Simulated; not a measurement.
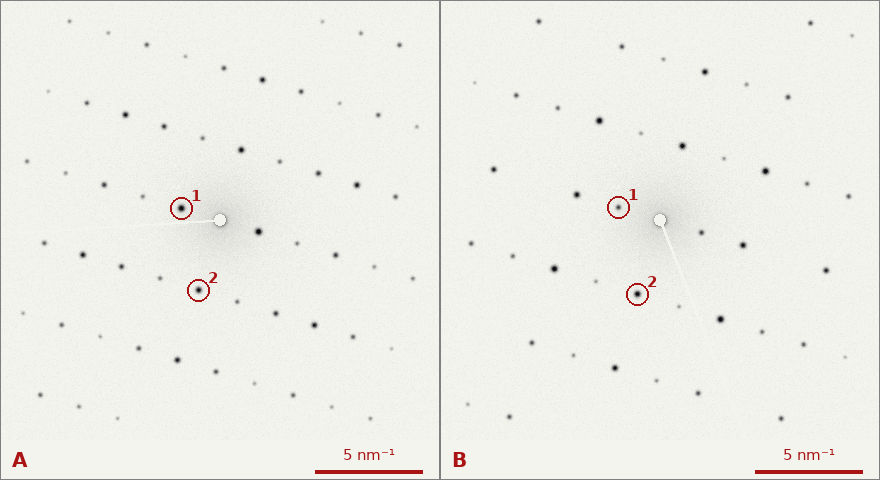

Kinematic electron diffraction patterns (120 kV, B = 0.5 Å², same scale) along [110] of the run's own cell, for the start and the end of one relaxation of YbO with DFT PBE, scalar-relativistic, plane waves, PAW. k mesh 10×10×8. The start is a generated model structure, and the relaxation ends in the nearest stationary point of its symmetry, not necessarily the ground state. Spot 1 is 0 0 -1 and spot 2 is -1 1 0 in both.

Start structure:

```yaml
crystal:
  lattice:
    - [3.90680, 0.00000, 0.00000]
    - [0.00000, 3.90680, 0.00000]
    - [0.00000, 0.00000, 4.92289]
  atoms:
    - { symbol: Yb, position: [0.50000, 0.00000, 0.23680] }
    - { symbol: Yb, position: [0.00000, 0.50000, 0.76320] }
    - { symbol: O, position: [0.00000, 0.00000, 0.00000] }
    - { symbol: O, position: [0.50000, 0.50000, 0.00000] }
```

Question: Which pattern belongs to the start structure, and which to the relaxed one?

Answer: B is the start: its cell gives d(1) = 4.923 Å, d(2) = 2.763 Å and an angle of 90.0°. A is the relaxed structure, with d(1) = 5.301 Å (+7.7 %), d(2) = 2.920 Å (+5.7 %) and 90.0°.

Question: Name reflections whose intensity changes strongly on relaxation.

Answer: 0 0 3 comes into sight; 0 0 2 goes from 64 to 5.3 % of the strongest spot; 0 0 4 goes from 40 to 3.1 % of the strongest spot; 2 -2 2 goes from 17 to 1.6 % of the strongest spot.

Question: Summarise the relaxation behind the change.

Answer: The volume changed by +20.3 % to 22.60 Å³ an atom; with the mean shift removed, the atoms moved by up to 0.39 Å relative to the cell; the space group stayed P4/nmm (No. 129); the free energy fell by 190 meV an atom. Relaxed cell: a = 4.130 Å, b = 4.130 Å, c = 5.301 Å, α = 90.00°, β = 90.00°, γ = 90.00°.

The PBE cell relaxation behind this (4 atoms in its input) took 4.1 min (wall time) on 2 threads of Arm Neoverse V2, with a peak memory of 0.54 GiB. Launch command: `dft run input.yaml --threads 2 --pin off --max-ram 2662MiB --backend cpu --events-out ev --progress --plain --runs-dir out`. The host was shared, and the program was a development build.
